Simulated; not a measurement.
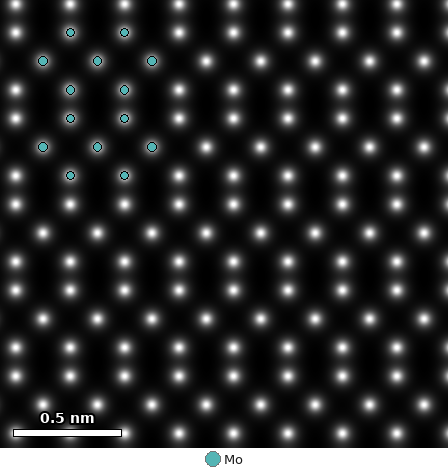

Projected-potential map of Mo (P6/mmm, No. 191) along [100]. Computed as the sum of neutral-atom potentials (tabulated electron scattering factors, B = 0.5 Å²) projected along the beam and smoothed by 0.25 Å; brighter is more positive. Structure used: the input geometry of an electronic-structure calculation (not necessarily at equilibrium); the starting structure was generated, so it need not be a known form of this composition.

Coloured dots in one corner mark the columns of the model.

Describe what the image shows.

The columns repeat on a rectangular net of 2.56 × 4.04 Å (plane group p2mm). All columns are alike (Mo). The shortest distance between visible columns is 1.35 Å in projection. Along the beam the structure repeats every 4.67 Å (by the cell; the image doesn't show it).

What mean inner potential do neutral atoms give for this crystal?

About 30 V (the sum of the forward scattering factors over the cell volume; bonding usually lowers the true value).

Time and hardware: the run behind this (3 atoms in its input) took 7.8 s of wall time on one thread (processor not recorded). The program was a development build.
